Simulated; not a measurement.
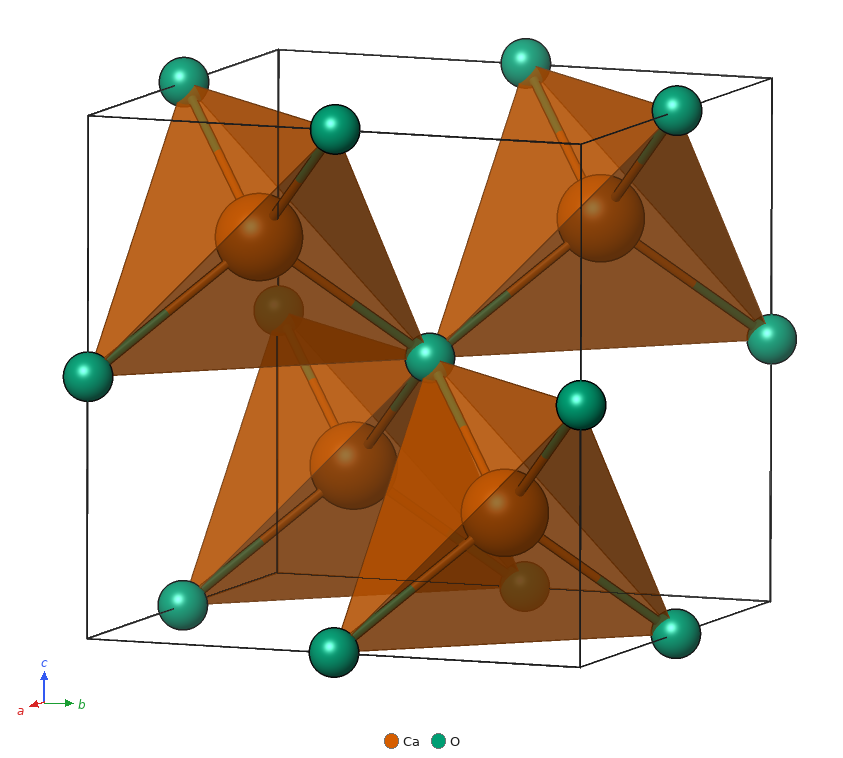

A polyhedral rendering, viewed slightly off an axis. One drawn cell (a repeat of the simulation cell) is framed, with atoms on its boundary repeated.

CaO, a = 5.223 Å, b = 5.223 Å, c = 5.223 Å, α = 90.36°, β = 90.36°, γ = 90.36°. Strictly the space group is R3m (No. 160, within 0.01 Å). It is a distorted form of a face-centred cubic structure, space group F-43m (No. 216) within 0.25 Å: zinc blende (sphalerite type). Source of the structure: a structure type filled with these elements by a generator (whether the compound takes this form wasn't checked). The cell was then strained or its atoms displaced on purpose. It went into a calculation with the program.

This one geometry was computed with an electronic-structure code (DFT, plane waves, PAW) at three levels of theory: HSE06, PBE and r2SCAN. It was relaxed with r2SCAN and then strained.

> How does the band gap change with the level of theory?

PBE: a gap of 3.31 eV, indirect; r2SCAN: a gap of 3.73 eV, indirect; HSE06: a gap of 4.70 eV, indirect.

> Collect the results in a table.

| level | cutoff (eV) | k-mesh of the run's cell | gap (eV) | pressure (GPa) |
| --- | --- | --- | --- | --- |
| HSE06 | 420 | 6×6×6 | 4.70 | -0.4 |
| PBE | 420 | 8×8×8 | 3.31 | 0.9 |
| r2SCAN | 500 | 8×8×8 | 3.73 | -0.5 |

Gaps are taken on the k-mesh, the band path or extra points of each run.

Wall-clock times with 2 atoms in the input: PBE single point, 0.96 s; r2SCAN single point, 2 s; HSE06 single point, 14 s. They ran on 4 threads of Arm Neoverse V2. Launch command: `dft run input.yaml --threads 4 --pin off --max-ram 4608MiB --backend cpu --events-out ev --progress --plain --runs-dir out`. Each time covers all that its run computed. The hosts were shared, and the program was a development build.
